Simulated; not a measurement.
This input was run:

```
crystal:
  lattice:
    - [4.5427700033, 0.0, -0.0112513938]
    - [0.0, 4.3736469914, 0.0]
    - [-0.2394492422, 0.0, 6.3134509458]
  atoms:
    - { symbol: Sn, position: [0.5077524531, 0.0, 0.4947059334] }
    - { symbol: Ge, position: [0.0484992954, 0.5, 0.973975142] }
    - { symbol: Te, position: [0.9819426031, 0.5, 0.523815456] }
    - { symbol: Te, position: [0.4618056486, 0.0, 0.0075034687] }
basis:
  ecutwfc: 420
kpoints:
  mp_grid: { grid: [8, 8, 6] }
  band_path:
    path:
      - [0.0, 0.0, 0.0]
      - [0.0, 0.5, 0.0]
      - [0.0, 0.5, 0.5]
      - [0.0, 0.0, 0.5]
      - [0.0, 0.0, 0.0]
      - [-0.5, 0.0, 0.5]
      - [-0.5, 0.5, 0.5]
      - [0.0, 0.5, 0.0]
      - [-0.5, 0.5, 0.0]
      - [-0.5, 0.0, 0.0]
      - [0.0, 0.0, 0.0]
    npoints: 14
hamiltonian:
  xc: pbe
scf:
  occupations: { method: gaussian, width: 0.01 }
  n_extra_bands: 10
output:
  forces: true
  stress: true
  eigenvalues: true
  populations: true
  dos: { projected: true, de: 0.02, nscf_kmesh: { grid: [10, 10, 8] } }
  bader: true
```

Run as:
```bash
dft run input.yaml --threads 1 --pin off --max-ram 3072MiB --backend cpu --events-out ev --progress --plain --runs-dir out
```

What Bader charges does it give?

The Bader charges are Sn +0.64 e, Ge +0.40 e and Te from −0.55 to −0.49 e. Summed over the cell, Sn gives up most (0.6 e) and Te takes most (1.0 e).

The structure is an invented one, so it need not be a known or stable phase.

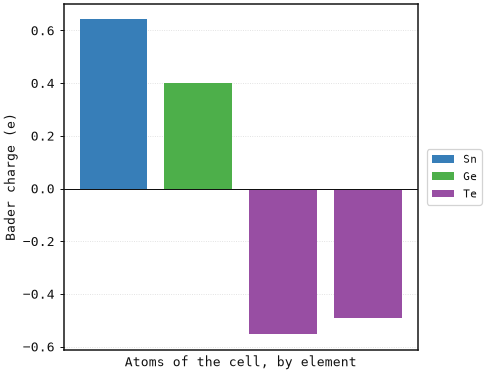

Bader charges of the atoms (positive: electrons lost).

Cost: the PBE single point behind this (4 atoms in its input) took 3.3 min (wall time) on one thread of Arm Neoverse V2, with a peak memory of 0.98 GiB. The host was shared, so the time is rough. The program was a development build.
